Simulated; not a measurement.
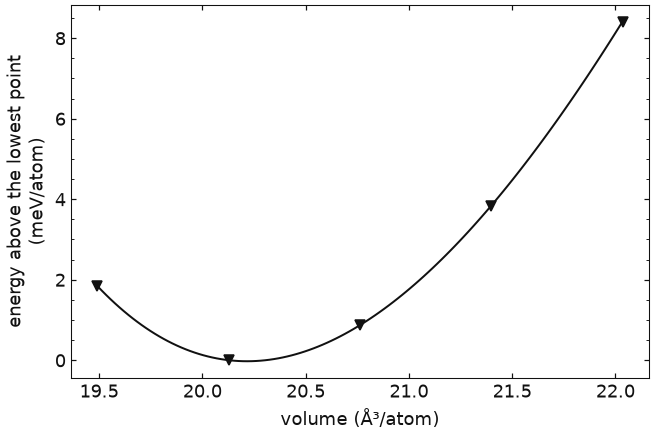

The plot gives the computed energy above the lowest point against volume for CsO₂, space group Fm-3m (No. 225) (one of a set of cubic test structures, which need not be the stable phase).

How it was computed, with a development build: equation of state of a cubic crystal from periodic Kohn-Sham density functional theory without spin, third-order Birch-Murnaghan fit to the free energies; pressure corrected for the finite basis. Level: r2SCAN.

| setting | value |
| --- | --- |
| structure type | fluorite |
| atoms in cell | 3 |
| space group number | 225 |
| lattice centring | face-centred primitive |
| k mesh | 9×9×9 |
| occupation method | Fermi–Dirac |
| occupation width | 0.1 eV |
| wave cutoff | 1050 eV |
| datasets | hand-made PAW |
| density tolerance | 1e−09 eV |
| bands | 15 |
| density cutoff ratio | 5 |
| search for lower states | default |
| xc grid level | 2 |

From this curve and the settings, what does the calculation give for the pressure at the same points?

The pressure falls from 0.87 GPa at volume 19.49 Å³/atom to −1.32 GPa at 22.03 Å³/atom, and changes sign near 20.22 Å³/atom.

```json
{"volume (Å³/atom)": "19.49", "pressure (GPa)": "0.87"}
{"volume (Å³/atom)": "20.13", "pressure (GPa)": "0.09"}
{"volume (Å³/atom)": "20.76", "pressure (GPa)": "-0.51"}
{"volume (Å³/atom)": "21.40", "pressure (GPa)": "-0.97"}
{"volume (Å³/atom)": "22.03", "pressure (GPa)": "-1.32"}
```

Caveats: cubic model structure, not the ambient form; modest k-mesh, values are not fully converged in k; no spin polarisation, a magnetic state may lie lower.
